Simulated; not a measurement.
Given this structure, the geometry relaxed with DFT PBE, scalar-relativistic, plane waves, PAW; the starting structure was generated, so it need not be a known form of this composition, written in its standard cell:

```
CELL_PARAMETERS angstrom
3.66163 0.00000 0.00000
-1.83082 3.17107 0.00000
0.00000 0.00000 24.98421
ATOMIC_POSITIONS crystal
Zr 0.33333 0.66667 0.93468
S 0.00000 0.00000 0.00000
Zr 0.66667 0.33333 0.06532
S 0.00000 0.00000 0.12912
Zr 0.33333 0.66667 0.19799
S 0.66667 0.33333 0.25253
Zr 0.00000 0.00000 0.30649
S 0.33333 0.66667 0.37654
Zr 0.66667 0.33333 0.44652
S 0.00000 0.00000 0.50000
Zr 0.33333 0.66667 0.55348
S 0.66667 0.33333 0.62346
Zr 0.00000 0.00000 0.69351
S 0.33333 0.66667 0.74747
Zr 0.66667 0.33333 0.80201
S 0.00000 0.00000 0.87088
```

What does the kinematic electron diffraction pattern along [001] look like at 200 kV (B = 0.3 Å²)?

The spots form a hexagonal net with both shortest vectors at d = 1.83 Å, 60.0° apart. They are 2 -1 0 and 1 1 0. The pattern has symmetry 6mm. Reflections such as 0 1 0, 1 -1 0, 1 0 0 are allowed but too weak to see at this display level.

Strongest reflections with d > 0.92 Å, one of each family (|F|² from tabulated Gaussian fits of the electron scattering factors, times a small damping for the curvature of the Ewald sphere):

```
   hkl  d (Å)  I (strongest = 100)
2 -1 0  1.831                  100
 3 0 0  1.057                   22
```

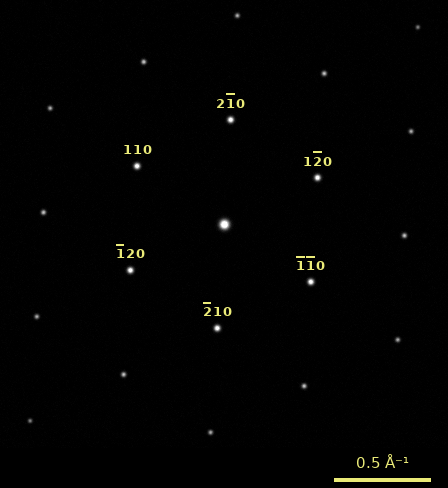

Calculated pattern, seen from the source side with [001] pointing towards the source.

The PBE cell relaxation behind this (16 atoms in its input) took 6.6 min (wall time) on one thread of Intel Xeon 6975P-C (Granite Rapids), with a peak memory of 1.1 GiB. Command: `dft run input.yaml --threads 1 --pin off --max-ram 2560MiB --backend cpu --events-out ev --progress --plain --runs-dir out`. The host was shared, and the program was a development build.
